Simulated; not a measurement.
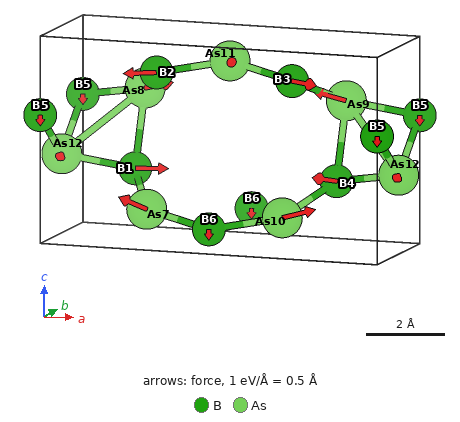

Starting geometry of crystalline BAs (a generated structure, set up in Pmn2_1) (coarse preliminary run) with the computed forces as red arrows. The picture is a ball-and-stick view of the cell of the calculation, seen slightly off an axis.

These are results of DFT PBE, scalar-relativistic, plane waves, PAW, not measurements. Settings: plane-wave cutoff 420 eV; k-point mesh 2 × 6 × 4; occupations gaussian; smearing width 0.1 eV; no spin polarisation; cell and atoms relaxed; force threshold 0.04 eV/Å; at most 70 steps.

### Is this structure relaxed? If not, where do the atoms go?

It isn't relaxed: the largest force vector, on As atoms, is 1.85 eV/Å. The final displacements follow the starting forces only in part (cosine between the two patterns 0.61). Over 4 accepted moves (7 points after the start) the energy falls by 204 meV per atom. Largest force component: 1.7 eV/Å at the start, 0.0053 eV/Å at the end. The pressure goes from 19.58 to 0.21 GPa. The line search rejected the trial steps at points 3, 5 of the run, counted from 0. The SCF was repeated once at an unchanged geometry on a basis and grid sized afresh for the cell, which shifted the energy by 3.0 meV per atom at most. The largest moves relative to the cell, 0.24 Å, are those of B5 and B6. B5 goes along [0 −3 −2]. By element the largest moves are B 0.24 Å, As 0.12 Å. The drawn cell changes as follows: a 9.252 → 9.673 Å (+4.6 %), b 3.278 → 3.343 Å (+2.0 %), c 5.448 → 5.956 Å (+9.3 %); the volume changes by +16.6 %. Among the contacts that change: B1–As12 1.942 → 2.179 Å, As10–As11 2.752 → 2.983 Å, B5–As8 1.942 → 2.091 Å, B5–As12 2.103 → 2.190 Å. Bond angles that change, for instance: As7–B2–As8 93.0° → 103.3°, As8–B2–As11 108.3° → 99.4°, B1–As7–B2 93.0° → 101.0°. The space group stays Pmn2_1 (No. 31). Cost: 2.8 min on 1 thread of Intel(R) Xeon(R) Platinum 8488C (Sapphire Rapids) (shared host), peak memory 0.6 GiB.
